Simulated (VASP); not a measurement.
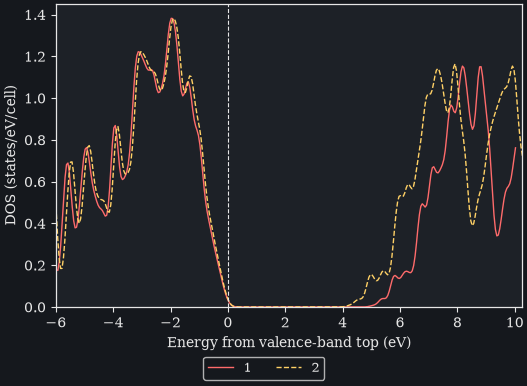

Total densities of states of AlN, space group Immm, 2 atoms in the cell, rocksalt type, shear (xy) strain +2.6%, by two methods on the same cell. The curves are built from the levels of the k mesh with Gaussians 0.3 eV wide, which also blur the band edges. Each is counted from its own valence-band top.

**Which curve is which? The methods: PBE (VASP), r2SCAN (VASP).**

1 is r2SCAN (VASP); 2 is PBE (VASP). r2SCAN (VASP) gives a gap of 5.07 eV and PBE (VASP) gives a gap of 4.26 eV.

Settings. r2SCAN (VASP): DFT, r2SCAN, plane waves, PAW, 10×10×10 k mesh, 520 eV cutoff (VASP 6.6.1). PBE (VASP): DFT, PBE, plane waves, PAW, 10×10×10 k mesh, 520 eV cutoff (VASP).

Wall-clock times with 2 atoms in the input: PBE single point, 9.9 s; r2SCAN single point, 37 s. They ran on one MPI rank of Intel Xeon 6975P-C. Each time covers all that its run computed. The hosts were shared with other jobs.
